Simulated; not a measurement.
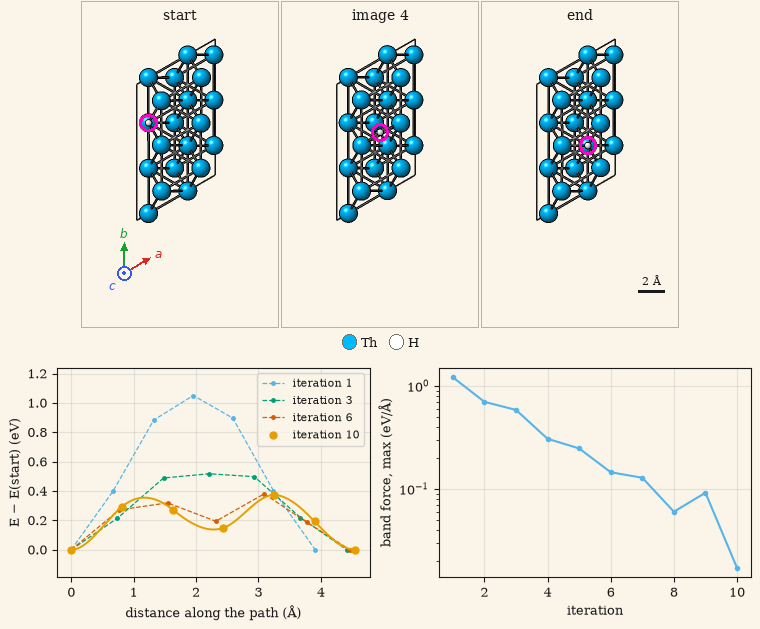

A search for the minimum-energy path of H on Th(111) (19 atoms in the cell) by the nudged elastic band. Images are numbered from 0 (start) to 6 (end). The plot follows the band through its iterations. Style: ball-and-stick. Shown: the simulation cell, with the vacuum cut short (origin moved), along the c axis. The moving atom is ringed, with any periodic copies. Bonds to atoms that aren't drawn are left out.

The calculation used DFT PBEsol, scalar-relativistic, plane waves, PAW. Settings: plane-wave cutoff 420 eV; k-point mesh 3 × 2 × 1; Gaussian smearing 0.05 eV; 6 atoms held fixed; 5 movable images; climbing image; force threshold 0.03 eV/Å; iteration limit 49; starting path by image-dependent pair potential.

### Did the band converge, and can the barrier be trusted?

The run is converged, with reservations. The band converged in 10 iterations. The largest component of the band force went from 1.2 to 0.017 eV/Å. The climbing image converged on the top of the path. A check of its curvatures found one unstable direction (−0.97 eV/Å²), as a transition state must have. The first iteration put the highest image at 1.05 eV. The two ends have the same energy, and the highest point, image 4, lies 0.37 eV above the start. The profile has 2 maxima (images 1, 4) with a dip at image 3 (+0.15 eV), so the process runs in steps.

Limits of the set-up: the periodic images lie only 7.2 Å apart, so the values are limited by the cell's size.

Run time: the PBEsol path search behind this (19 atoms in its input) took 15 min (wall time) on 4 threads of Intel Xeon 6975P-C (Granite Rapids), with a peak memory of 6.4 GiB. The command was `dft run input.yaml --threads 4 --pin off --max-ram 10240MiB --backend cpu --events-out ev --progress --plain --runs-dir out`. The host was shared, so the time is rough. The program was a development build.
